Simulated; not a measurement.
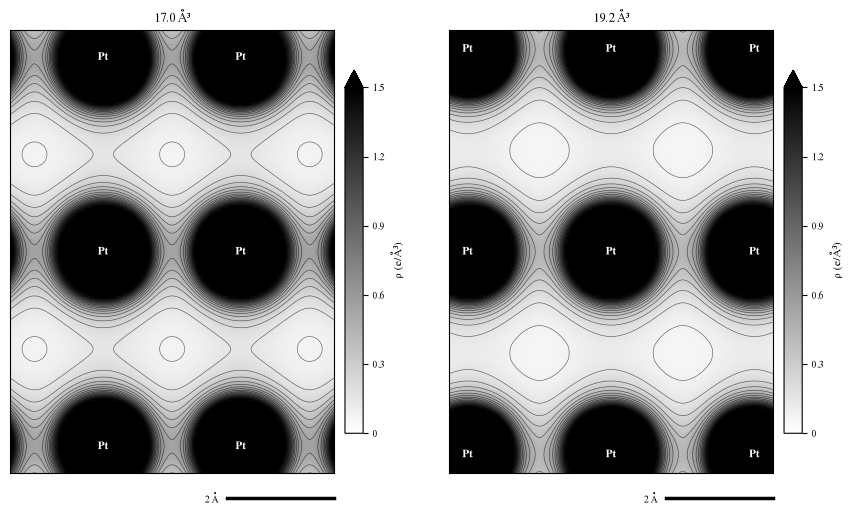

Pt. The valence charge density (pseudo) of cells scaled evenly to different volumes (given per atom above each panel), on the (101) plane of each (indices in the axes of the cell below), at one length scale and on one colour scale.

A generated structure, not necessarily the stable one.

Theory: DFT, RPBE, plane waves (420 eV) with PAW, scalar-relativistic.

The largest cell:

```xyz
1
Lattice="2.6777 0.0000 0.0000 0.0000 2.6777 0.0000 0.0000 0.0000 2.6777" Properties=species:S:1:pos:R:3 pbc="T T T"
Pt    0.0000    0.0000    0.0000
```

| volume (Å³/atom) | Pt–Pt contact in the plane (Å) | ρ at its midpoint (e/Å³) | 
| --- | --- | --- |
| 16.98 | 2.570 | 0.537 | 
| 18.46 | 2.643 | ? | 
| 19.20 | 2.678 | 0.429 | 

**What values belong in the row with question marks?**

Over the known rows ln ρ falls by 2.08 per Å of Pt–Pt distance (the line through the two), which gives 0.461 e/Å³ at 2.643 Å; the calculation gives 0.460 e/Å³.

Cost: 3 timed runs behind this needed 1.2 to 2.2 s of wall time each, on 2 threads (processor not recorded). The program was a development build.
